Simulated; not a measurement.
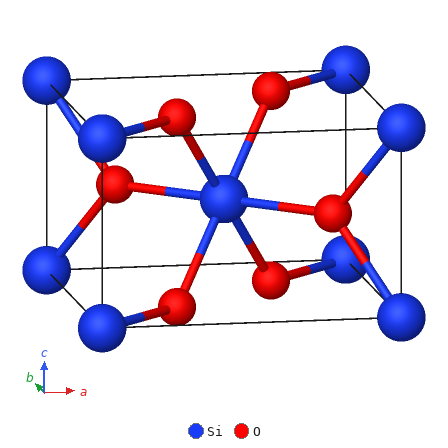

System: SiO₂, space group P4_2/mnm (No. 136) (cell built by us, not taken from a database). The picture shows the cell.

Input of the run:
```
crystal:
  lattice:
    - [4.2361267054, 0.0, 0.0]
    - [0.0, 4.2361267054, 0.0]
    - [0.0, 0.0, 2.6904580793]
  atoms:
    - { symbol: Si, position: [0.5, 0.5, 0.5] }
    - { symbol: Si, position: [0.0, 0.0, 0.0] }
    - { symbol: O, position: [0.1930160627, 0.8069839373, 0.5] }
    - { symbol: O, position: [0.3069839373, 0.3069839373, 0.0] }
    - { symbol: O, position: [0.8069839373, 0.1930160627, 0.5] }
    - { symbol: O, position: [0.6930160627, 0.6930160627, 0.0] }
basis:
  ecutwfc: 420
kpoints:
  mp_grid: { grid: [6, 6, 8] }
hamiltonian:
  xc: pbe
scf:
  occupations: { method: fixed }
output:
  eigenvalues: true
phonons:
  method: dfpt
  dielectric: true
  rigid_motions: translations
  eigenvectors: true
  qmesh: [2, 2, 4]
  temperatures: { t_max: 1000, t_step: 100 }
  qpath:
    path:
      - [[0.0, 0.0, 0.0], [0.0, 0.5, 0.0], [0.5, 0.5, 0.0], [0.0, 0.0, 0.0], [0.0, 0.0, 0.5], [0.0, 0.5, 0.5], [0.5, 0.5, 0.5], [0.0, 0.0, 0.5]]
      - [[0.0, 0.5, 0.0], [0.0, 0.5, 0.5]]
      - [[0.5, 0.5, 0.0], [0.5, 0.5, 0.5]]
    npoints: 8
```

Run as:
```bash
dft run input.yaml --threads 1 --pin off --max-ram 2560MiB --backend cpu --events-out ev --progress --plain --runs-dir out
```

How it was computed, with an electronic-structure code: harmonic phonon frequencies at the irreducible points of a q mesh with atoms at rest in the given cell, q in fractions of the reciprocal cell vectors, no long-range term at q = 0, imaginary frequencies are negative, the first points where there are many; plane waves with PAW datasets. Level: PBE, no spin polarisation.

- wave cutoff: 420 eV
- k mesh: 6×6×8
- occupations: fixed
- pressure: 0 GPa
- phonon method: linear response
- q mesh: 2×2×4

Predict the phonon frequencies at several wave vectors (in fractions of the reciprocal vectors of the given cell).

No frequency is imaginary, so the structure is stable to these displacements at the wave vectors computed. The highest mode among the wave vectors computed lies at 976.1 cm⁻¹, at (0 0 0.25) (at the zone centre itself the field of polar modes is left out).

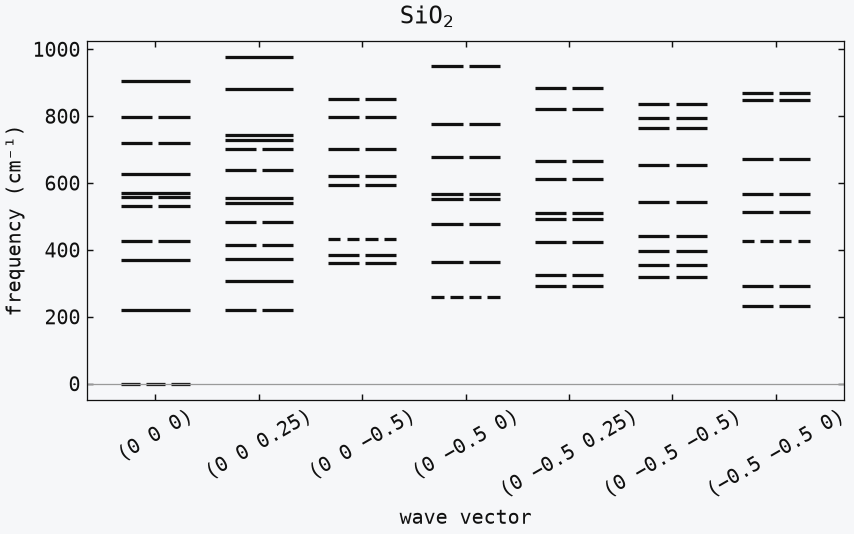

Imaginary frequencies are drawn as negative.

Timing: the PBE phonon run behind this took 12 min of wall time on one thread of AMD EPYC 7R43 (Zen 3), with a peak memory of 0.94 GiB. The host was shared with other jobs. The program was a development build.
